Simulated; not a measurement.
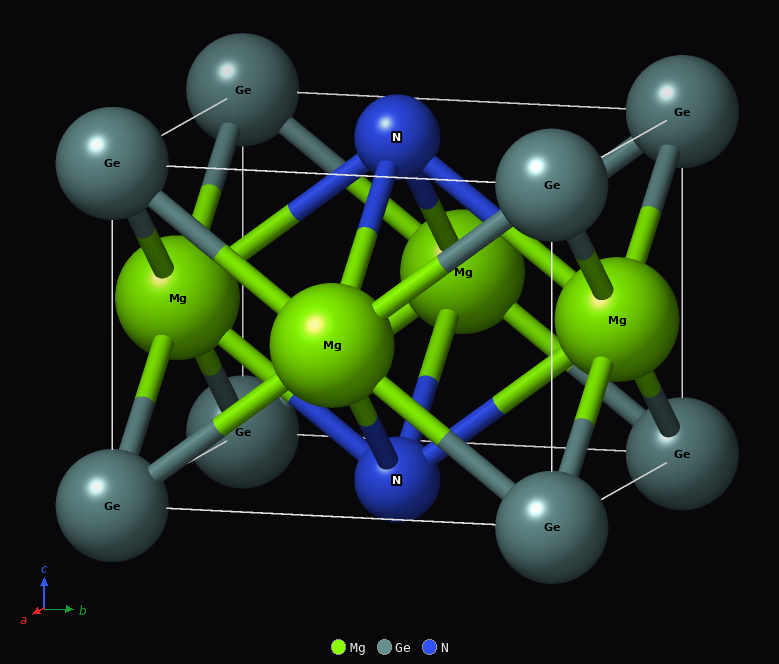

We look at a ball-and-stick model of the crystal slightly off an axis. The conventional unit cell is outlined; an atom on or near a face, edge or corner is repeated at each equivalent position. Cell: a = 4.31 Å, b = 4.31 Å, c = 3.26 Å, α = 90.00°, β = 90.00°, γ = 90.00°.

The structure comes from a random cell made by a generator, so it need not be a real form of the compound. Earlier steps of the study may have refined or changed the cell and positions. An electronic-structure calculation with the program was run on it.

Question: Notes on the structure:

Answer: The stoichiometry is Mg2GeN. The symmetry is that of P4/mmm (No. 123), on a primitive tetragonal lattice. Counting shared atoms by their share gives 2 Mg, 1 Ge, 1 N, or 4 atoms. Taking every contact within bonding distance, one finds Mg 8, Ge 8 and N 8.

Method used: DFT PBE, scalar-relativistic, plane waves, PAW. It ran with plane-wave cutoff 420 eV, the zone sampled with 10×10×14 points, Gaussian smearing of 0.1 eV, no spin polarisation.

Question: What does the calculation say: metal or gapped?

Answer: No gap: in this calculation bands cross the Fermi level.

Question: What charge does Bader's analysis assign to each element?

Answer: Mg +1.58 e; Ge -1.61 e; N -1.55 e.

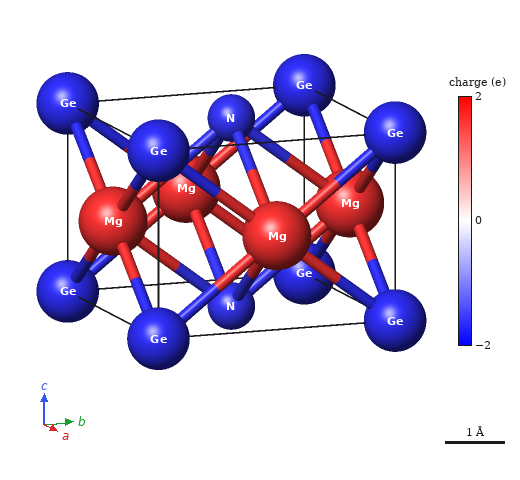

The atoms coloured by those charges. The run's cell of 4 atoms is drawn.

Question: Is the structure in equilibrium?

Answer: Yes. All forces vanish to within 0.01 eV/Å. The pressure is 0.0 GPa, close to zero.

Cost: the PBE single point behind this (4 atoms in its input) took 48 s on one thread of Intel Xeon at 2.7 GHz, with a peak memory of 0.58 GiB. Command: `dft run input.yaml --threads 1 --pin off --max-ram 2560MiB --backend cpu --events-out ev --progress --plain --runs-dir out`. The host was shared, so the time is rough. The program was a development build.
